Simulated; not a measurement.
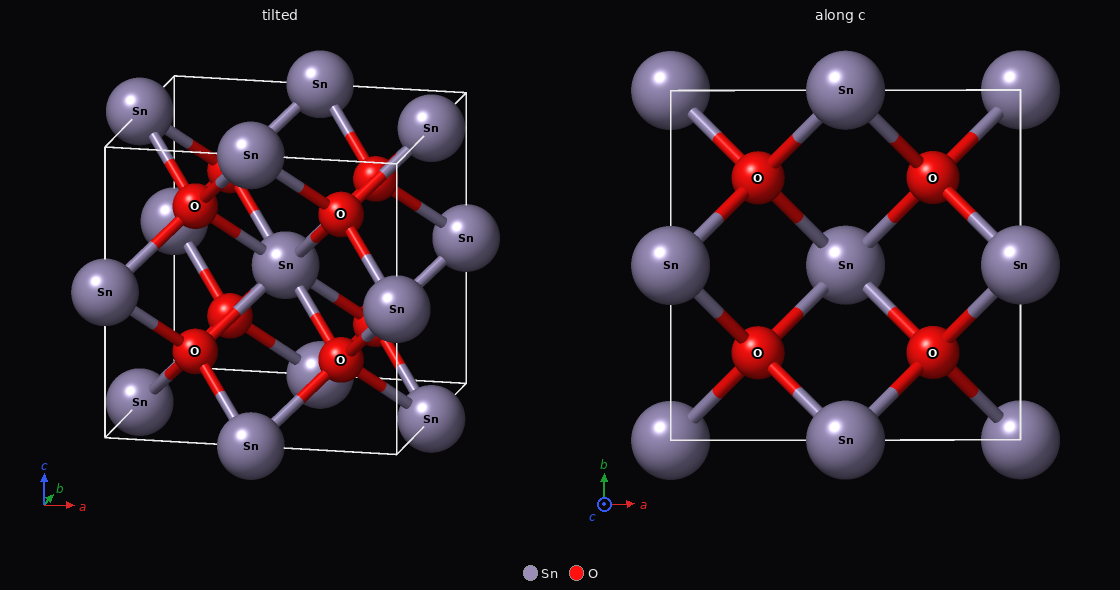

The crystal in a ball-and-stick representation, seen slightly off an axis and along the c axis. One drawn cell (a repeat of the simulation cell) is outlined, and atoms on its boundary appear in each equivalent place. Cell: a = 5.14 Å, b = 5.14 Å, c = 5.14 Å, α = 90.00°, β = 90.00°, γ = 89.90°.

Its origin is a structure type filled with these elements by a generator (whether the compound takes this form wasn't checked). Earlier steps of the study may have refined or changed the cell and positions. A calculation with the program used it as input.

What is this?

The material is SnO2. Within 0.01 Å the space group is Fm-3m (No. 225), face-centred cubic: fluorite (CaF₂ type). The cell comprises 4 formula units: 4 Sn, 8 O. The coordination shell of Sn holds eight O in a cubic arrangement at about 2.2 Å. O is coordinated by four Sn in a tetrahedral arrangement at about 2.2 Å. The bonds build a three-dimensional framework.

Results below were computed with DFT LDA, scalar-relativistic, plane waves, PAW; the settings were 420 eV cutoff, k-points about 0.14 Å⁻¹ apart, Gaussian smearing of 0.1 eV, no spin polarisation.

Is it conducting or gapped at this level?

No gap: in this calculation bands cross the Fermi level.

How charged are the atoms, by the Bader scheme?

Sn +2.34 e; O -1.17 e.

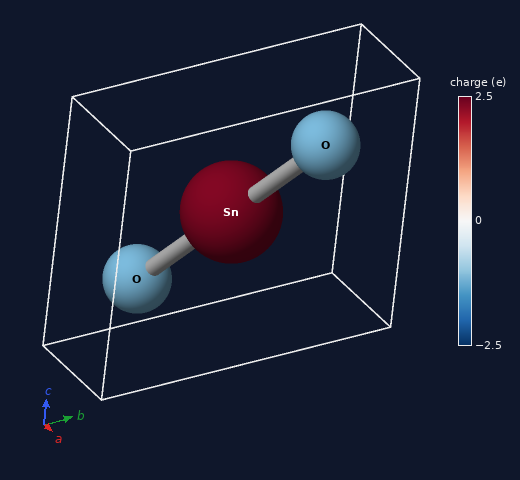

The atoms coloured by those charges. The run's cell of 3 atoms is drawn in a reduced setting, so axes and origin can differ from the first picture.

Has the structure come to rest?

No. All forces vanish to within 0.01 eV/Å. The pressure is -11.8 GPa, so the cell would contract.

Cost: the LDA single point behind this (3 atoms in its input) needed 64 s on one thread of Arm Neoverse V2, with a peak memory of 0.92 GiB. The command was `dft run input.yaml --threads 1 --pin off --max-ram 2560MiB --backend cpu --events-out ev --progress --plain --runs-dir out`. The host was shared, and the program was a development build.
